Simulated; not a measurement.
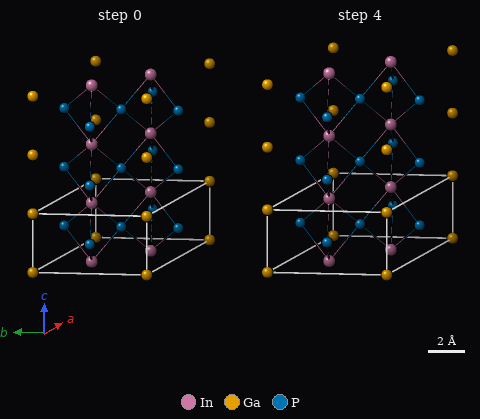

The structure of solid In₂GaP₃ (a generated structure, set up in P6/mmm) (coarse preliminary run) before (left) and after (right) a relaxation, at one scale.

A ball-and-stick model of the cell of the calculation, repeated 1 × 1 × 3 with one cell outlined, seen from a free direction.

Theory: DFT PBE, scalar-relativistic, plane waves, PAW. Set-up: plane-wave cutoff 420 eV; k-point mesh 3 × 3 × 6; occupations gaussian; smearing width 0.1 eV; no spin polarisation; cell and atoms relaxed; force threshold 0.04 eV/Å; at most 70 steps.

Q: What changed between the two?

A: The atoms keep their places relative to the cell (all moves are under 0.005 Å). The drawn cell changes as follows: a = b 6.413 → 6.711 Å (+4.6 %), c 3.550 → 3.781 Å (+6.5 %); the volume changes by +16.7 %. Near-neighbour distances that change, for instance: In–P 2.565 → 2.707 Å. The space group stays P6/mmm (No. 191). After 3 accepted moves (4 points after the start) the energy has fallen by 0.685 eV per cell of the calculation. All forces vanish by symmetry, so only the cell relaxes. Pressure: 11.74 GPa at the start and 0.06 GPa at the end. At 1 point the geometry stayed and the basis and grid were re-selected for the new cell (energy shift of 7.1 meV per cell of the calculation at most each time).

Run time: the PBE cell relaxation behind this (6 atoms in its input) took 20 s on one thread of Arm Neoverse V1, with a peak memory of 0.41 GiB. The command was `dft run input.yaml --threads 1 --pin off --max-ram 2560MiB --backend cpu --events-out ev --progress --plain --runs-dir out`. The host was shared with other jobs. The program was a development build.
